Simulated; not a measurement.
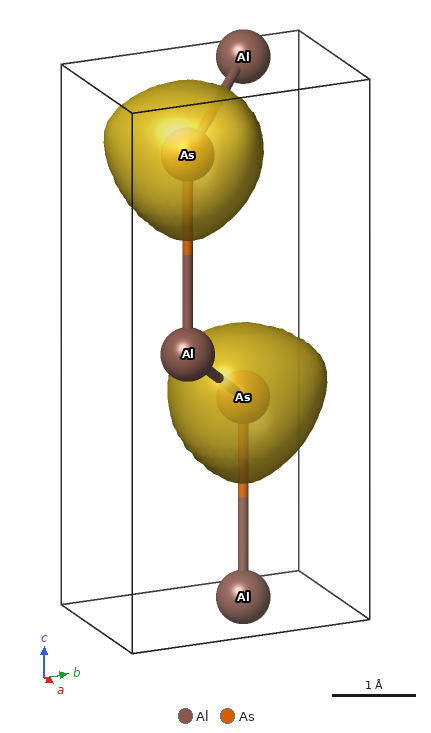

*AlAs. Isosurface of the valence charge density (pseudo) at 0.6 e/Å³ (yellow), seen slightly off an axis. Sticks mark near contacts.*

Space group P6₃mc; started from the wurtzite prototype, which need not be the ambient phase; changed on purpose from its base cell (epitaxial xy strain -2.0%); computed pressure about 2 GPa in this cell.

All numbers below come from DFT, r2SCAN, plane waves, PAW.

Core electrons are frozen (PAW), and the valence fields are smoothed inside the atomic spheres.

Input

```
crystal:
  lattice:
    - [3.926840419, 0.0, 0.0]
    - [-1.9634202095, 3.4007435594, 0.0]
    - [0.0, 0.0, 6.6474759838]
  atoms:
    - { symbol: Al, position: [0.3333333333, 0.6666666667, 0.0025157344] }
    - { symbol: Al, position: [0.6666666667, 0.3333333333, 0.5025157344] }
    - { symbol: As, position: [0.3333333333, 0.6666666667, 0.3724842656] }
    - { symbol: As, position: [0.6666666667, 0.3333333333, 0.8724842656] }
kpoints:
  mp_grid: { grid: [12, 12, 4] }
  band_path:
    path:
      - [0.0, 0.0, 0.0]
      - [0.5, 0.0, 0.0]
      - [0.3333333333, 0.3333333333, 0.0]
      - [0.0, 0.0, 0.5]
      - [0.5, 0.0, 0.5]
      - [0.3333333333, 0.3333333333, 0.5]
      - [0.0, -0.5, 0.372396]
    npoints: 1
hamiltonian:
  xc: r2scan
scf:
  occupations: { method: fixed }
  n_extra_bands: 5
output:
  forces: true
  stress: true
  eigenvalues: true
  write_density: true
  write_potential: true
  elf: true
  volumetric_format: npy
```

Launched as:

```sh
dft run input.yaml --threads 2 --pin off --max-ram 20275MiB --backend cpu --events-out ev --progress --plain --runs-dir out
```

Below, planes, directions and counts refer to the conventional cell (a = 3.93 Å, b = 3.93 Å, c = 6.65 Å, α = 90.00°, β = 90.00°, γ = 120.00°).

Question: How is the density connected at this value?

Answer: At this value the density breaks into separate islands; it holds about 65 % of the electrons treated as valence. It bridges none of the near contacts. It is pinched off along the sampled Al–As (2.43 Å) contacts. On the grid the lowest density along these lines, outside the cores, is 0.37 e/Å³ (Al–As, 2.43 Å).

Timing: the r2SCAN single point behind this (4 atoms in its input) took 9.5 s (wall time) on 2 threads of AMD EPYC 7R13 (Zen 3), with a peak memory of 0.74 GiB. The host was shared, and the program was a development build.
